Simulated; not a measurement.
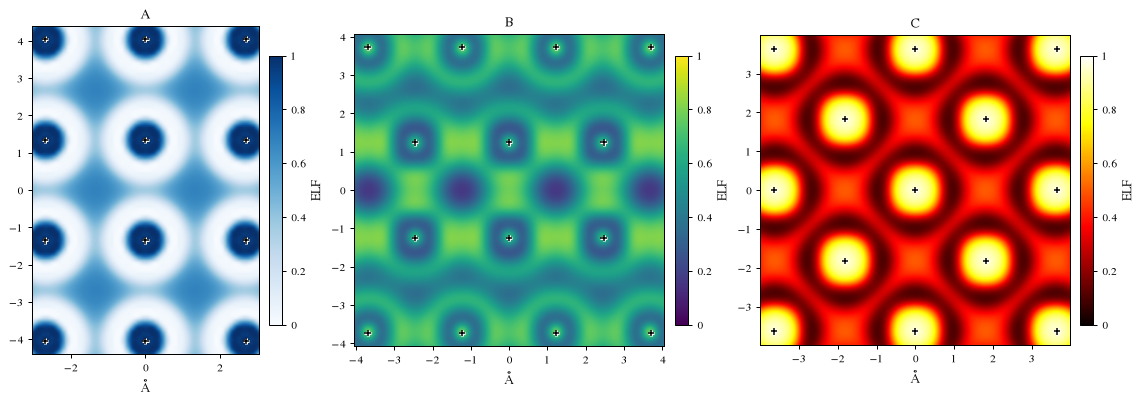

The ELF of 3 systems, each on a plane through atoms (crosses mark nuclei in the plane).

These are results of DFT, revPBE, plane waves (420 eV) with PAW, scalar-relativistic, not measurements.

System 1: Li, the (001) plane of the conventional cell. Space group Pm-3m; set up as Li, simple cubic; a generated structure, not necessarily the stable one; changed on purpose from its base cell (volume × 0.92); computed without spin polarisation.

```
CELL_PARAMETERS angstrom
2.70010 0.00000 0.00000
0.00000 2.70010 0.00000
0.00000 0.00000 2.70010
ATOMIC_POSITIONS crystal
Li 0.00000 0.00000 0.00000
```

System 2: Si, the (110) plane of the conventional cell. Space group P6/mmm; set up as Si, omega (AlB2-type); a generated structure, not necessarily the stable one; changed on purpose from its base cell (volume × 0.88); computed pressure about 16 GPa in this cell.

System 3: Cr, the (001) plane of the conventional cell. Space group Fm-3m; set up as Cr, fcc; a generated structure, not necessarily the stable one; a base cell at its own volume; computed without spin polarisation.

```
Cr
1.0
     3.64315    0.00000    0.00000
     0.00000    3.64315    0.00000
     0.00000    0.00000    3.64315
Cr
4
Cartesian
  0.0000 0.0000 0.0000
  1.8216 1.8216 0.0000
  1.8216 0.0000 1.8216
  0.0000 1.8216 1.8216
```

Question: Which map belongs to which system?

Answer: Panel A is system 1, Li: the plane holds Li. Li–Li (2.70 Å): the ELF is about 0.35 at the midpoint. Panel B is system 2, Si: the plane holds Si. Si–Si (2.46 Å): the ELF peaks at about 0.75 between the atoms. Panel C is system 3, Cr: the plane holds Cr. Cr–Cr (2.58 Å): the ELF is about 0.30 at the midpoint (no localised pair shows between them).

Run times: 3 timed runs behind this (revPBE equation of state) took 0.46 to 1.4 s of wall time each, on 2 threads (processor not recorded). The program was a development build.
